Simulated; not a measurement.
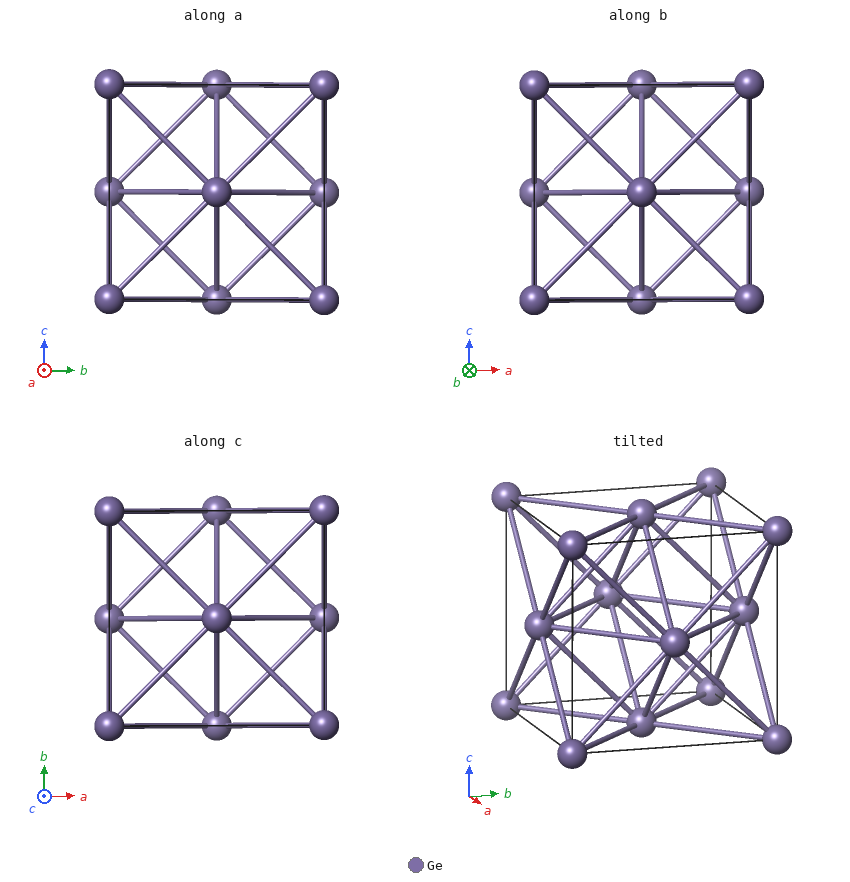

A ball-and-stick rendering, viewed along the a axis, along the b axis, along the c axis and slightly off an axis. Thin lines show the drawn cell (a repeat of the simulation cell), with boundary atoms drawn in all their periodic places.

Lattice parameters: a = 4.279 Å, b = 4.279 Å, c = 4.279 Å, α = 90.29°, β = 89.71°, γ = 89.71°. Put a along x and b in the xy plane.

> Express the structure as a POSCAR file.

```
Ge
1.0
     4.279    0.000    0.000
     0.022    4.279    0.000
     0.022   -0.022    4.279
Ge
4
Direct
  0.0000 0.0000 0.0000
  0.5000 0.0000 0.5000
  0.5000 0.5000 0.0000
  0.0000 0.5000 0.5000
```

Origin of the cell: a structure type filled with this element by a generator (whether the element takes this form wasn't checked). It was relaxed with the program, DFT PBE, scalar-relativistic, plane waves, PAW.

The PBE cell relaxation behind this took 2.5 min on one thread (processor not recorded). The program was a development build.
